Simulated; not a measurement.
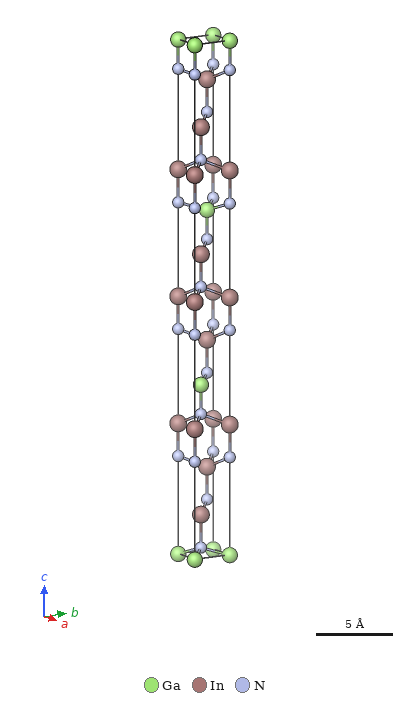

Fig. 1: The structure as given in the input (ball-and-stick view of the cell 3 times as large as that of the calculation, set on its symmetry axes, seen slightly off an axis). Near neighbours in the crystal (not all of them lie inside the picture): Ga has 4 N at 1.95 to 2.09 Å; In has 4 N at 2.16 to 2.20 Å; N has 3 Ga at 2.09 Å and 1 In at 2.20 Å; N has 4 In at 2.16 to 2.17 Å; N has 1 Ga at 1.95 Å and 3 In at 2.16 Å.

## Run report: In3GaN4, geometry relaxation (part 1 of 2)

- system: In3GaN4 (R3m, 8 atoms in the cell)
- method: DFT, r2SCAN, plane waves, PAW, no spin polarisation

The structure was built on a prototype by a generator; it need not be a known phase. The geometry comes from this level: PBE.

What the program printed
```
basis.fft_grid_basis auto: the FFT boxes are laid along the combinations [[1, -1, 0], [0, 1, 0], [0, -1, 1]] of the cell's own vectors, 3.483, 11.597 and 3.483 Å long. The dense box has 27×90×27 points. Along the cell's own vectors, as sized, it would have 90×90×90, 11.11 times as many. Of the 6 symmetry operations that the crystal satisfies within crystal.symmetry.tolerance (time reversal apart; of a slab, those that keep its plane) the dense box along the cell's own vectors carries 6, and the one as laid loses 4 of those. basis.fft_grid_basis: typed keeps the cell's own vectors: state it where this run's energies or levels are differenced outside the engine with another run's, or held beside a run that keeps those vectors. Those combinations have planes normal to reciprocal vector 3, as the cell's own vectors have. Each planar average written beside output.write_density, output.write_potential has a row for each plane of the box: 27. The volumetric files lie along those combinations, not along the cell's own vectors: a cube or XSF file states them, and fields.json those of NumPy files.
Engine: dft, aarch64-unknown-linux-gnu
Pseudopotentials: kind: paw
Pseudopotential: Ga, paw, valence charge 13, recommended cutoff 500 eV (meta_gga), Ga.paw
Pseudopotential: In, paw, valence charge 13, recommended cutoff 500 eV (meta_gga), In.paw
Pseudopotential: N, paw, valence charge 5, recommended cutoff 500 eV (meta_gga), N.paw
Functional definition: r2SCAN
  parameter k0 = 0.174
  parameter k1 = 0.065
  parameter a1 = 4.9479
  exchange = r2scan_x(k0 = k0, k1 = k1, a1 = a1)
  correlation = r2scan_c
Crystal: 8 atoms, lattice volume = 119.998 Å³
Basis set: ecut = 500 eV, 3065 PW (Γ), FFT grids on a1−a2, a2, −a2+a3, exchange–correlation on 108×360×108 points (64 copies of the dense FFT grid, shifted against one another)
Bands: 44, of which v1, the nominal top of the filled ones, is band 36 counted from 1 (35 counted from 0)
Symmetry: 6 space group operations
Space group: R3m (ITA 160), of the structure as read, at distance tolerance 4.9e-5 Å
k-points: 65 of 512 (time reversal used)
Non-local potential: Ga, projectors of the file, l = 0: 2, l = 1: 2, l = 2: 3, l = 3: 1
Non-local potential: In, projectors of the file, l = 0: 2, l = 1: 2, l = 2: 2, l = 3: 2
Non-local potential: N, projectors of the file, l = 0: 2, l = 1: 2, l = 2: 1
PAW form: soft (Blöchl's): semilocal exchange-correlation on the pseudo side does not see the compensation charge
PAW frozen core: Ga, regenerated for the run's functional (the file was generated under x = pbe(κ = 0.804, μ = 0.2195149727645171), c = pbe(β = 0.06672455060314922))
PAW frozen core: In, regenerated for the run's functional (the file was generated under x = pbe(κ = 0.804, μ = 0.2195149727645171), c = pbe(β = 0.06672455060314922))
PAW frozen core: N, regenerated for the run's functional (the file was generated under x = pbe(κ = 0.804, μ = 0.2195149727645171), c = pbe(β = 0.06672455060314922))
PAW one-centre angular grid: Ga, 590 points (default); XC on 160 Gauss nodes
PAW one-centre angular grid: In, 590 points (default); XC on 289 of its mesh's 2783 points in the sphere
PAW one-centre angular grid: N, 302 points (default); XC on 160 Gauss nodes
Initial density: superposition of atomic densities (neutral atoms: chi_scale 0, normalization atom), corrected by the library's trained network
Initial wavefunctions: pseudopotential atomic-orbital guess
Functional: x = r2scan, c = r2scan; τ floored in thin density (d = 2e-4 eV/Å³)
SCF iter   1: F=—  HF=-22166.166909 eV  |F-HF|=—  |Δ(HF+E_count)|=         —  Δρ=9.51e-3  dr2=5.74e-2  dr2_τ=2.64e-1  ethr=1.77e-3  ⟨swp⟩=7.3  Hψ=11294  notcnv=0
preconditioner: auto → Resta (q_TF=auto, 2.506 Å⁻¹)  ε∞=4.3  [insulator: Δε(μ)=0.304 eV  Ē_g=15.868 eV  σ=0.020 eV  W_gap=0.77  n_scr=38 (ndim 8)  ℏωp=28.8 eV  f_vac=0.004  D(μ)=0.17/eV (n_scr^D=0)  ε∞_Penn≈4.3]
SCF iter   2: F=—  HF=-22166.254518 eV  |F-HF|=—  |Δ(HF+E_count)|=   8.76e-2  Δρ=4.79e-3  dr2=1.80e-2  dr2_τ=7.23e-4  ethr=7.97e-5  ⟨swp⟩=3.0  Hψ=6269  notcnv=0  defer=242
preconditioner: auto → Kerker (q_TF=auto, 2.506 Å⁻¹)  [metal: Δε(μ)=0.049 eV  Ē_g=15.781 eV  σ=0.020 eV  W_gap=0.43  n_scr=38 (ndim 8)  ℏωp=28.8 eV  f_vac=0.005  D(μ)=0.14/eV (n_scr^D=0)]
SCF iter   3: F=—  HF=-22166.253548 eV  |F-HF|=—  |Δ(HF+E_count)|=   9.70e-4  Δρ=2.25e-3  dr2=3.29e-3  dr2_τ=2.36e-4  ethr=2.51e-5  ⟨swp⟩=2.0  Hψ=4977  notcnv=0  defer=242
SCF iter   4: F=—  HF=-22166.253524 eV  |F-HF|=—  |Δ(HF+E_count)|=   2.45e-5  Δρ=4.48e-4  dr2=1.97e-4  dr2_τ=1.09e-5  ethr=4.57e-6  ⟨swp⟩=2.0  Hψ=5011  notcnv=0  defer=242
SCF iter   5: F=—  HF=-22166.253573 eV  |F-HF|=—  |Δ(HF+E_count)|=   4.95e-5  Δρ=1.80e-4  dr2=6.66e-5  dr2_τ=4.59e-6  ethr=2.74e-7  ⟨swp⟩=2.0  Hψ=4917  notcnv=0  defer=242
SCF iter   6: F=—  HF=-22166.253570 eV  |F-HF|=—  |Δ(HF+E_count)|=   3.80e-6  Δρ=7.49e-5  dr2=1.80e-5  dr2_τ=3.75e-7  ethr=9.25e-8  ⟨swp⟩=2.0  Hψ=4752  notcnv=0  defer=242
SCF iter   7: F=—  HF=-22166.253571 eV  |F-HF|=—  |Δ(HF+E_count)|=   1.02e-6  Δρ=3.08e-5  dr2=5.54e-6  dr2_τ=4.54e-8  ethr=2.50e-8  ⟨swp⟩=2.9  Hψ=4843  notcnv=0  defer=242
SCF iter   8: F=—  HF=-22166.253570 eV  |F-HF|=—  |Δ(HF+E_count)|=   1.95e-7  Δρ=2.12e-5  dr2=2.66e-6  dr2_τ=9.24e-8  ethr=7.70e-9  ⟨swp⟩=2.0  Hψ=3369  notcnv=0  defer=242
SCF iter   9: F=—  HF=-22166.253570 eV  |F-HF|=—  |Δ(HF+E_count)|=   3.54e-7  Δρ=9.70e-6  dr2=8.14e-7  dr2_τ=7.88e-9  ethr=3.69e-9  ⟨swp⟩=2.0  Hψ=2909  notcnv=0  defer=242
SCF iter  10: F=—  HF=-22166.253570 eV  |F-HF|=—  |Δ(HF+E_count)|=   1.10e-7  Δρ=5.45e-6  dr2=1.86e-7  dr2_τ=1.76e-9  ethr=1.13e-9  ⟨swp⟩=2.0  Hψ=3107  notcnv=0  defer=242
SCF iter  11: F=-22166.253570 eV  HF=-22166.253570 eV  |F-HF|=1.40e-8  |Δ(HF+E_count)|=   1.52e-8  Δρ=3.63e-6  dr2=2.10e-8  dr2_τ=2.36e-9  ethr=1.39e-10  ⟨swp⟩=8.0  Hψ=16198  notcnv=0
SCF 1 converged in 11 iterations: F = -22166.253570 eV  dr2 = 2.10e-8
  greatest PAW one-centre occupation: 0.995 electrons in one spin orbital (limit 2), on the Ga atom at site 0 (counted from 0), in its partial waves of l = 2
relax step   1: F+E_penalty+E_count = -22166.25357000 eV  Δ(F+E_penalty+E_count) = +0.000e0 eV  max|allowed force component| = 1.422e-1 eV/Å  Δτ_max = 0.0000 Å  P = -4.300 GPa  Ω = 119.998 Å³  (11 SCF iters, dr2 threshold 1.00e-7 eV, accepted)
Crystal: 8 atoms, lattice volume = 116.233 Å³
Basis set: ecut = 500 eV, 2981 PW (Γ), FFT grids on a1−a2, a2, −a2+a3, exchange–correlation on 108×360×108 points (64 copies of the dense FFT grid, shifted against one another)
Initial density: handed on by an earlier stage of this run
Initial wavefunctions: those handed on with the density
iter 1 solved again at ethr=3.18e-5 eV; its pass at ethr=3.10e-3 eV (dr2=2.29e-2 eV) is discarded
SCF iter   1: F=—  HF=-22166.250787 eV  |F-HF|=—  |Δ(HF+E_count)|=         —  Δρ=3.83e-3  dr2=2.19e-2  dr2_τ=3.53e-2  ethr=3.18e-5  ⟨swp⟩=2.6  Hψ=13559  notcnv=0
preconditioner: auto → Resta (q_TF=auto, 2.519 Å⁻¹)  ε∞=4.3  [insulator: Δε(μ)=0.157 eV  Ē_g=15.983 eV  σ=0.020 eV  W_gap=0.95  n_scr=38 (ndim 8)  ℏωp=29.2 eV  f_vac=0.002  D(μ)=0.02/eV (n_scr^D=0)  ε∞_Penn≈4.3]
SCF iter   2: F=—  HF=-22166.304192 eV  |F-HF|=—  |Δ(HF+E_count)|=   5.34e-2  Δρ=1.81e-3  dr2=5.39e-3  dr2_τ=1.68e-4  ethr=3.05e-5  ⟨swp⟩=3.0  Hψ=6231  notcnv=0
SCF iter   3: F=—  HF=-22166.303744 eV  |F-HF|=—  |Δ(HF+E_count)|=   4.48e-4  Δρ=1.05e-3  dr2=1.03e-3  dr2_τ=1.31e-4  ethr=7.49e-6  ⟨swp⟩=2.0  Hψ=5249  notcnv=0
SCF iter   4: F=—  HF=-22166.303576 eV  |F-HF|=—  |Δ(HF+E_count)|=   1.68e-4  Δρ=3.02e-4  dr2=1.31e-4  dr2_τ=1.78e-5  ethr=1.44e-6  ⟨swp⟩=2.0  Hψ=5297  notcnv=0
SCF iter   5: F=—  HF=-22166.303578 eV  |F-HF|=—  |Δ(HF+E_count)|=   1.94e-6  Δρ=1.46e-4  dr2=3.98e-5  dr2_τ=1.67e-6  ethr=1.82e-7  ⟨swp⟩=2.0  Hψ=4938  notcnv=0
SCF iter   6: F=—  HF=-22166.303573 eV  |F-HF|=—  |Δ(HF+E_count)|=   4.98e-6  Δρ=3.36e-5  dr2=1.15e-6  dr2_τ=1.42e-7  ethr=5.53e-8  ⟨swp⟩=2.0  Hψ=4940  notcnv=0
SCF iter   7: F=-22166.303573 eV  HF=-22166.303573 eV  |F-HF|=6.50e-8  |Δ(HF+E_count)|=   1.48e-7  Δρ=1.48e-5  dr2=2.43e-7  dr2_τ=1.35e-8  ethr=1.11e-9  ⟨swp⟩=9.0  Hψ=20314  notcnv=0
SCF 2 converged in 7 iterations: F = -22166.303573 eV  dr2 = 2.43e-7
  Residual-converged pass: ⟨swp⟩=1.1  Hψ=3128  notcnv=0  max |occ|·‖R‖ = 7.1e-9 eV (tolerance 1.0e-8 eV)  dr2=2.43e-7  dr2_τ=1.35e-8  dr2_onsite=2.64e-8  max |Δocc| = 2.4e-12
relax step   2: F+E_penalty+E_count = -22166.30357264 eV  Δ(F+E_penalty+E_count) = -5.000e-2 eV  max|allowed force component| = 1.878e-1 eV/Å  Δτ_max = 0.0059 Å  P = +0.193 GPa  Ω = 116.233 Å³  energy of the carried Pulay correction = +1.231e-3 eV  (7 SCF iters, dr2 threshold 8.00e-7 eV, accepted)
Crystal: 8 atoms, lattice volume = 116.348 Å³
iter 1 solved again at ethr=1.26e-6 eV; its pass at ethr=3.10e-3 eV (dr2=9.09e-4 eV) is discarded
SCF iter   1: F=—  HF=-22166.303281 eV  |F-HF|=—  |Δ(HF+E_count)|=         —  Δρ=9.64e-4  dr2=9.85e-4  dr2_τ=7.52e-3  ethr=1.26e-6  ⟨swp⟩=2.4  Hψ=11799  notcnv=0
preconditioner: auto → Resta (q_TF=auto, 2.519 Å⁻¹)  ε∞=4.4  [insulator: Δε(μ)=0.124 eV  Ē_g=15.957 eV  σ=0.020 eV  W_gap=0.88  n_scr=38 (ndim 8)  ℏωp=29.2 eV  f_vac=0.004  D(μ)=0.04/eV (n_scr^D=0)  ε∞_Penn≈4.4]
SCF iter   2: F=—  HF=-22166.305112 eV  |F-HF|=—  |Δ(HF+E_count)|=   1.83e-3  Δρ=4.69e-4  dr2=1.80e-4  dr2_τ=1.13e-5  ethr=1.26e-6  ⟨swp⟩=2.0  Hψ=5716  notcnv=0
SCF iter   3: F=—  HF=-22166.305118 eV  |F-HF|=—  |Δ(HF+E_count)|=   5.78e-6  Δρ=1.91e-4  dr2=4.04e-5  dr2_τ=2.88e-6  ethr=2.49e-7  ⟨swp⟩=2.0  Hψ=3514  notcnv=0
SCF iter   4: F=—  HF=-22166.305122 eV  |F-HF|=—  |Δ(HF+E_count)|=   4.24e-6  Δρ=1.14e-4  dr2=1.60e-5  dr2_τ=2.38e-6  ethr=5.62e-8  ⟨swp⟩=2.0  Hψ=3763  notcnv=0
SCF iter   5: F=-22166.305120 eV  HF=-22166.305120 eV  |F-HF|=1.47e-7  |Δ(HF+E_count)|=   2.27e-6  Δρ=2.16e-5  dr2=5.10e-7  dr2_τ=2.11e-8  ethr=1.11e-9  ⟨swp⟩=7.4  Hψ=20991  notcnv=0
SCF 3 converged in 5 iterations: F = -22166.305120 eV  dr2 = 5.10e-7
relax step   3: F+E_penalty+E_count = -22166.30511980 eV  Δ(F+E_penalty+E_count) = -1.547e-3 eV  max|allowed force component| = 6.448e-2 eV/Å  Δτ_max = 0.0110 Å  P = -0.013 GPa  Ω = 116.348 Å³  energy of the carried Pulay correction = +1.193e-3 eV  (5 SCF iters, dr2 threshold 8.00e-7 eV, accepted)
Crystal: 8 atoms, lattice volume = 116.365 Å³
iter 1 solved again at ethr=1.35e-7 eV; its pass at ethr=3.10e-3 eV (dr2=9.71e-5 eV) is discarded
SCF iter   1: F=—  HF=-22166.305023 eV  |F-HF|=—  |Δ(HF+E_count)|=         —  Δρ=3.67e-4  dr2=9.74e-5  dr2_τ=3.29e-4  ethr=1.35e-7  ⟨swp⟩=2.0  Hψ=11214  notcnv=0
preconditioner: auto → Resta (q_TF=auto, 2.519 Å⁻¹)  ε∞=4.4  [insulator: Δε(μ)=0.131 eV  Ē_g=15.958 eV  σ=0.020 eV  W_gap=0.90  n_scr=38 (ndim 8)  ℏωp=29.2 eV  f_vac=0.004  D(μ)=0.03/eV (n_scr^D=0)  ε∞_Penn≈4.4]
SCF iter   2: F=—  HF=-22166.305246 eV  |F-HF|=—  |Δ(HF+E_count)|=   2.22e-4  Δρ=1.98e-4  dr2=2.34e-5  dr2_τ=1.71e-6  ethr=1.35e-7  ⟨swp⟩=2.0  Hψ=5156  notcnv=0
SCF iter   3: F=—  HF=-22166.305245 eV  |F-HF|=—  |Δ(HF+E_count)|=   2.54e-7  Δρ=8.00e-5  dr2=6.06e-6  dr2_τ=3.97e-7  ethr=3.25e-8  ⟨swp⟩=2.0  Hψ=4945  notcnv=0
SCF iter   4: F=—  HF=-22166.305246 eV  |F-HF|=—  |Δ(HF+E_count)|=   4.37e-7  Δρ=2.93e-5  dr2=9.85e-7  dr2_τ=1.27e-7  ethr=8.41e-9  ⟨swp⟩=2.1  Hψ=3540  notcnv=0
SCF iter   5: F=-22166.305246 eV  HF=-22166.305246 eV  |F-HF|=2.27e-8  |Δ(HF+E_count)|=   1.77e-9  Δρ=7.25e-6  dr2=7.54e-8  dr2_τ=3.62e-9  ethr=3.61e-10  ⟨swp⟩=8.5  Hψ=19338  notcnv=0
SCF 4 converged in 5 iterations: F = -22166.305246 eV  dr2 = 7.54e-8
  Residual-converged pass: ⟨swp⟩=1.0  Hψ=3128  notcnv=0  max |occ|·‖R‖ = 7.1e-9 eV (tolerance 1.0e-8 eV)  dr2=7.54e-8  dr2_τ=3.62e-9  dr2_onsite=1.36e-8  max |Δocc| = 2.5e-11
relax step   4: F+E_penalty+E_count = -22166.30524573 eV  Δ(F+E_penalty+E_count) = -1.259e-4 eV  max|allowed force component| = 9.350e-3 eV/Å  Δτ_max = 0.0028 Å  P = -0.016 GPa  Ω = 116.365 Å³  energy of the carried Pulay correction = +1.188e-3 eV  (5 SCF iters, dr2 threshold 2.60e-7 eV, accepted)
Crystal: 8 atoms, lattice volume = 116.352 Å³
iter 1 solved again at ethr=1.31e-9 eV; its pass at ethr=3.10e-3 eV (dr2=9.46e-7 eV) is discarded
SCF iter   1: F=—  HF=-22166.305254 eV  |F-HF|=—  |Δ(HF+E_count)|=         —  Δρ=3.49e-5  dr2=1.05e-6  dr2_τ=6.52e-6  ethr=1.31e-9  ⟨swp⟩=2.2  Hψ=12439  notcnv=0
preconditioner: auto → Resta (q_TF=auto, 2.519 Å⁻¹)  ε∞=4.4  [insulator: Δε(μ)=0.132 eV  Ē_g=15.959 eV  σ=0.020 eV  W_gap=0.90  n_scr=38 (ndim 8)  ℏωp=29.2 eV  f_vac=0.004  D(μ)=0.03/eV (n_scr^D=0)  ε∞_Penn≈4.4]
SCF iter   2: F=—  HF=-22166.305257 eV  |F-HF|=—  |Δ(HF+E_count)|=   2.89e-6  Δρ=1.73e-5  dr2=2.11e-7  dr2_τ=1.23e-8  ethr=1.31e-9  ⟨swp⟩=2.0  Hψ=5163  notcnv=0
SCF iter   3: F=—  HF=-22166.305257 eV  |F-HF|=—  |Δ(HF+E_count)|=   4.60e-9  Δρ=6.90e-6  dr2=4.29e-8  dr2_τ=6.71e-9  ethr=2.93e-10  ⟨swp⟩=2.0  Hψ=4987  notcnv=0
SCF iter   4: F=-22166.305257 eV  HF=-22166.305257 eV  |F-HF|=6.04e-10  |Δ(HF+E_count)|=   1.92e-9  Δρ=2.93e-6  dr2=7.33e-9  dr2_τ=1.11e-9  ethr=1.20e-11  ⟨swp⟩=6.1  Hψ=17693  notcnv=0
SCF 5 converged in 4 iterations: F = -22166.305257 eV  dr2 = 7.33e-9
relax step   5: F+E_penalty+E_count = -22166.30525674 eV  Δ(F+E_penalty+E_count) = -1.101e-5 eV  max|allowed force component| = 3.898e-3 eV/Å  Δτ_max = 0.0003 Å  P = +0.001 GPa  Ω = 116.352 Å³  energy of the carried Pulay correction = +1.192e-3 eV  (4 SCF iters, dr2 threshold 8.66e-9 eV, accepted)
Initial wavefunctions: pseudopotential atomic-orbital guess (no wavefunctions were taken with the density)
iter 1 solved again at ethr=2.81e-8 eV; its pass at ethr=3.10e-3 eV (dr2=2.02e-5 eV) is discarded
SCF iter   1: F=—  HF=-22166.304143 eV  |F-HF|=—  |Δ(HF+E_count)|=         —  Δρ=5.30e-5  dr2=4.76e-7  dr2_τ=1.07e-6  ethr=2.81e-8  ⟨swp⟩=3.9  Hψ=20204  notcnv=0
SCF iter   2: F=—  HF=-22166.304144 eV  |F-HF|=—  |Δ(HF+E_count)|=   1.35e-6  Δρ=3.04e-5  dr2=2.29e-7  dr2_τ=7.99e-8  ethr=6.61e-10  ⟨swp⟩=2.0  Hψ=5149  notcnv=0
SCF iter   3: F=—  HF=-22166.304144 eV  |F-HF|=—  |Δ(HF+E_count)|=   2.41e-7  Δρ=5.43e-6  dr2=8.72e-9  dr2_τ=3.74e-9  ethr=3.18e-10  ⟨swp⟩=2.1  Hψ=4982  notcnv=0
SCF iter   4: F=—  HF=-22166.304144 eV  |F-HF|=—  |Δ(HF+E_count)|=   6.46e-9  Δρ=1.25e-6  dr2=1.27e-9  dr2_τ=2.18e-10  ethr=1.21e-11  ⟨swp⟩=2.0  Hψ=5199  notcnv=0
SCF iter   5: F=—  HF=-22166.304144 eV  |F-HF|=—  |Δ(HF+E_count)|=  2.95e-10  Δρ=3.71e-7  dr2=7.99e-11  dr2_τ=1.27e-11  ethr=1.00e-12  ⟨swp⟩=5.0  Hψ=15332  notcnv=0
SCF iter   6: F=-22166.304144 eV  HF=-22166.304144 eV  |F-HF|=1.82e-11  |Δ(HF+E_count)|=  1.71e-10  Δρ=1.70e-7  dr2=1.90e-11  dr2_τ=2.33e-12  ethr=1.00e-12  ⟨swp⟩=6.0  Hψ=13236  notcnv=0
SCF 6 converged in 6 iterations: F = -22166.304144 eV  dr2 = 1.90e-11
relax step   6: F+E_penalty+E_count = -22166.30414416 eV  Δ(F+E_penalty+E_count) = +1.113e-3 eV  max|allowed force component| = 3.839e-3 eV/Å  Δτ_max = 0.0000 Å  P = -0.005 GPa  Ω = 116.352 Å³  stress off target by 1.62e-2 GPa  SCF on the basis re-selected at this cell (its energy is not comparable with the rows above)  (6 SCF iters)
```

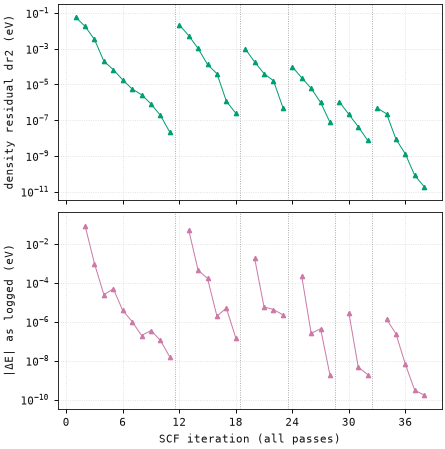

Fig. 2: Convergence of the self-consistent field: density residual dr2 and size of the energy change against the SCF iteration. The dotted lines part the SCF passes of the relaxation: geometry steps, rejected trials and re-solves on a re-selected basis. The 6 passes take 4 to 11 iterations each, 38 in all.

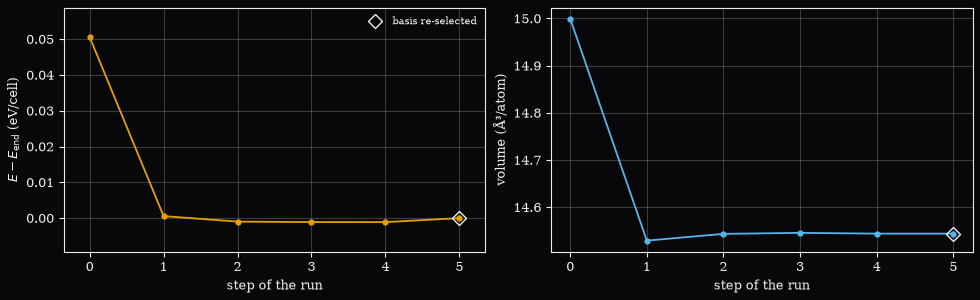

Fig. 3: Progress of the relaxation, step by step (the first geometry is step 0 here and step 1 in the log).

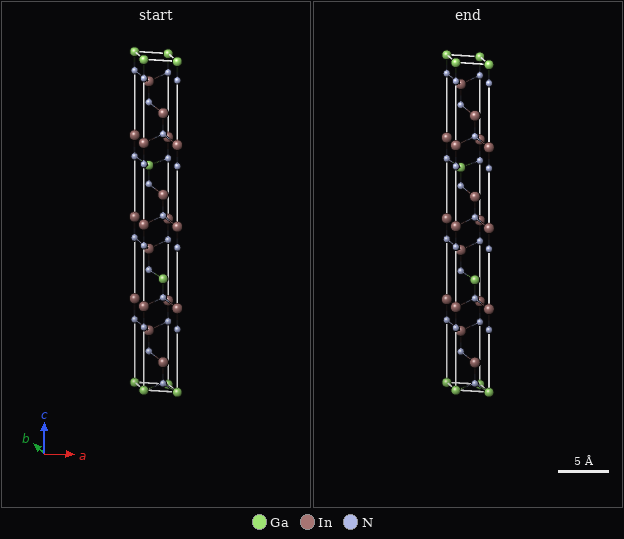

Fig. 4: Before (left) and after (right) the relaxation, at one scale (ball-and-stick view of the cell 3 times as large as that of the calculation, set on its symmetry axes, seen slightly off an axis). The atom that moves furthest relative to the cell is N8 (0.005 Å). By element the largest moves are N 0.005 Å, In 0.004 Å, Ga 0.001 Å. Cell: a = b 3.483 → 3.446 Å (−1.1 %), c 34.262 → 33.940 Å (−0.9 %). Volume −3.0 %. Distances before and after: Ga1–N8 1.949 → 1.924 Å, Ga1–N5 2.093 → 2.070 Å, In4–N8 2.155 → 2.134 Å, In2–N6 2.160 → 2.139 Å. The space group stays R3m (No. 160). Over 4 geometry steps the energy falls by 51.7 meV per cell of the calculation. Largest force component: 0.14 eV/Å at the start, 0.0038 eV/Å at the end. The pressure goes from −4.30 to 0.00 GPa. A last SCF at the same geometry on a re-selected plane-wave basis shifts the energy by +1.1 meV per cell of the calculation. (Atoms are counted from 1 in the order of the input.)

The r2SCAN relaxation behind this (8 atoms in its input) took 2.3 min (wall time) on 4 threads of Arm Neoverse V2, with a peak memory of 0.93 GiB. Command: `dft run input.yaml --threads 4 --pin off --max-ram 6451MiB --backend cpu --events-out ev --progress --plain --runs-dir out`. The host was shared with other jobs. The program was a development build.
